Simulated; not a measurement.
System: CsCl-type CaO, space group Pm-3m (No. 221), 2 atoms in the cell, relaxed with r2SCAN; cubic a = 2.903 Å. Starting point: PBE, built-in PAW set, no spin polarisation, no spin-orbit coupling, 6×6×6 k mesh, 420 eV cutoff, fixed occupations. Many-body step: G0W0 with empty bands 134, screening cutoff 180 eV and frequency treatment contour deformation.

In PBE the smallest gap over these k points is 2.77 eV, with direct gaps of 3.08 eV at Γ, 3.41 eV at (0.00, 0.00, 0.17) and 3.90 eV at M.

What does G0W0 give?

Over the k points that were corrected, the smallest gap goes from 2.77 eV in PBE (M to Γ) to 5.05 eV in G0W0 (M to Γ), a change of +2.28 eV (+82 %). Counted from the valence top, the lowest empty level moves by +2.28 eV at Γ, +2.33 eV at (0.00, 0.00, 0.17) and +2.26 eV at M; over the 6 points that were corrected the shifts run from +2.26 to +2.42 eV: a spread of 0.16 eV on a mean of 2.34 eV, so one scissor shift describes this level well. Only two empty levels a point were corrected, so a higher one could drop under them. The quasiparticle weight (renormalisation factor) lies between 0.75 and 0.81 for the top filled and first empty levels.

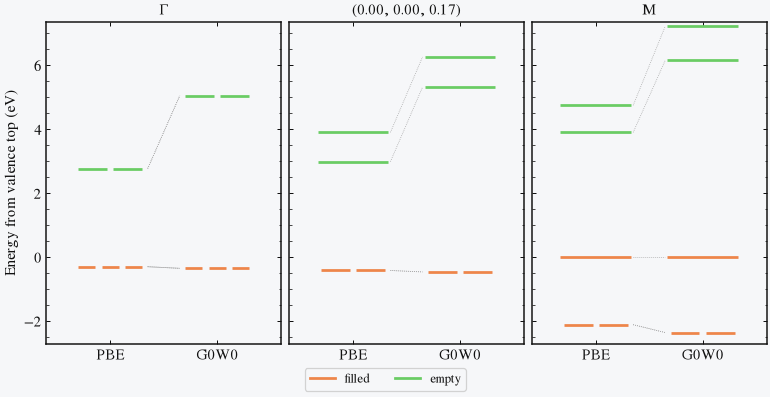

Levels at Γ, (0.00, 0.00, 0.17) and M in PBE and in G0W0, each set counted from its own valence top. Degenerate partners of corrected states are drawn at the same energy at named points, and can be missing at the others.

| k point | PBE direct gap (eV) | G0W0 direct gap (eV) |
| --- | --- | --- |
| Γ | 3.08 | 5.41 |
| (0.00, 0.00, 0.17) | 3.41 | 5.79 |
| M | 3.90 | 6.16 |

The k mesh is thin for GW. The usual form of CaO is rocksalt. Bands, cutoffs and mesh are finite, so these values aren't at the basis limit.

Timing: the run behind this (2 atoms in its input) needed 44 s (wall time) on one NVIDIA H100 GPU, with one thread of AMD EPYC 7R13 (Zen 3). The host was shared, and the program was a development build.
